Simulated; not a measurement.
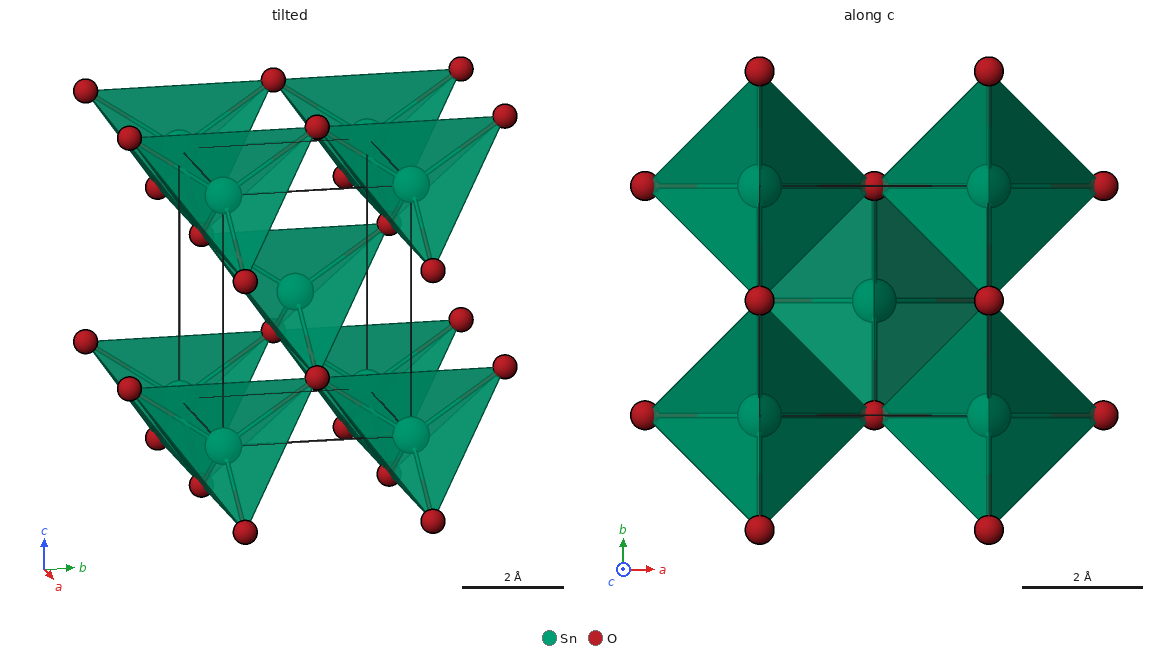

The crystal in a polyhedral representation, seen slightly off an axis and along the c axis. The parallelepiped is the conventional unit cell. A few atoms beyond the faces are included.

SnO, space group I-4m2 (No. 119), a = 3.83 Å, b = 3.83 Å, c = 5.15 Å, α = 90.00°, β = 90.00°, γ = 90.00°.

The calculation used DFT, HSE06, plane waves, PAW, with a 420 eV plane-wave basis, k-points about 0.34 Å⁻¹ apart, Fermi-Dirac smearing of 0.02 eV, no spin polarisation.

Predict the gap.

No gap: in this calculation bands cross the Fermi level.

Give the pressure and its sign.

The computed pressure is 4.1 GPa (compressed: it would expand).

Its origin is a structure type filled with these elements by a generator (whether the compound takes this form wasn't checked). The cell was then strained or its atoms displaced on purpose. It was run through an electronic-structure code as a DFT input.

At this level of theory the cell isn't at rest (compressed, at 4 GPa), so its distances can differ from those at equilibrium, the more so the softer the solid.

The HSE06 single point behind this (2 atoms in its input) took 26 s of wall time on 4 threads (processor not recorded). The program was a development build.
